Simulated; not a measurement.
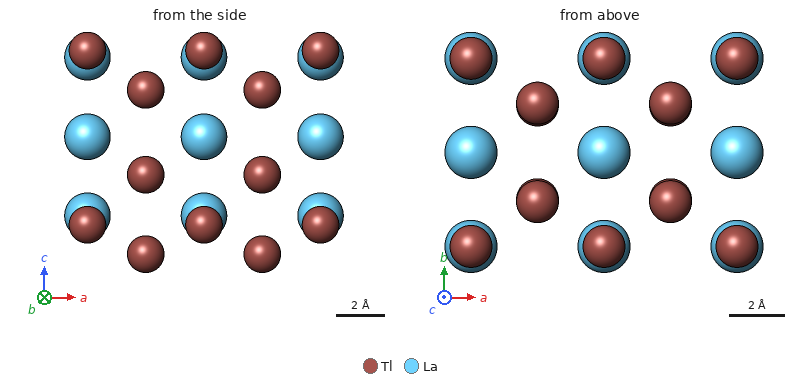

A spheres-only picture of a periodic slab, seen from the side and from above. The surface normal points up in side views; the vacuum is left out. 2×1 cells are drawn in the plane, with atoms at the edges repeated.

The cell holds 3 La, 9 Tl. The slab was cut from bulk LaTl3 (Pm-3m).

Q: Which elements lie outermost on each side?

A: The top face ends in La and Tl, the bottom face in Tl. The faces differ, so the slab can carry a dipole.

Q: How far apart are the outermost atoms along the normal?

A: About 8 Å from the lowest to the highest atom.

Q: Along which plane was the crystal cut?

A: (1 1 0).

The numbers come from an electronic-structure code, DFT r2SCAN, scalar-relativistic, plane waves, PAW, using plane-wave cutoff 500 eV, k-point mesh 7×5×1, Gaussian smearing of 0.1 eV, no spin polarisation.

Q: What work functions does the calculation give?

A: 3.00 eV at the top and 3.86 eV at the bottom.

It goes back to a structure type filled with these elements by a generator (whether the compound takes this form wasn't checked); a slab was cut from it. The atoms were relaxed in a fixed cell with DFT r2SCAN, scalar-relativistic, plane waves, PAW.

Run time: the r2SCAN relaxation behind this (12 atoms in its input) took 6.7 min of wall time on 4 threads of Arm Neoverse V2, with a peak memory of 3.6 GiB. Launch command: `dft run input.yaml --threads 4 --pin off --max-ram 7168MiB --backend cpu --events-out ev --progress --plain --runs-dir out`. The host was shared, and the program was a development build.
